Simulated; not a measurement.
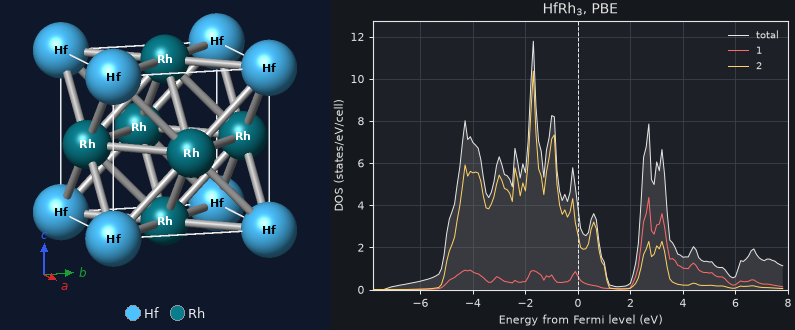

Density of states, beside the structure. Energies are counted from the Fermi level. The partial curves are projected on Löwdin-orthogonalised atomic shells.

Calculation on HfRh₃, space group Pm-3m (No. 221), 4 atoms in the cell, AuCu3 type.

Method: DFT PBE, scalar-relativistic, plane waves, PAW, no spin polarisation, 10×10×10 k mesh, 420 eV cutoff, Gaussian smearing of 0.05 eV.

The numbered curves are projections. Which is which? The candidates: Hf 5d, Rh 4d.

1 is Hf 5d; 2 is Rh 4d.

Metal or insulator, and how many states lie at the Fermi level?

It is a metal. The density of states at the Fermi level isn't well fixed here: it changes fast, and within 0.3 eV it runs from 2.6 to 5.8 per eV and cell.

Spin-orbit coupling is left out, which matters for Hf.

Timing: a run of the PBE single point behind this (4 atoms in its input) took 24 s of wall time on 2 threads of Arm Neoverse V2, with a peak memory of 0.54 GiB. The host was shared with other jobs. The program was a development build.
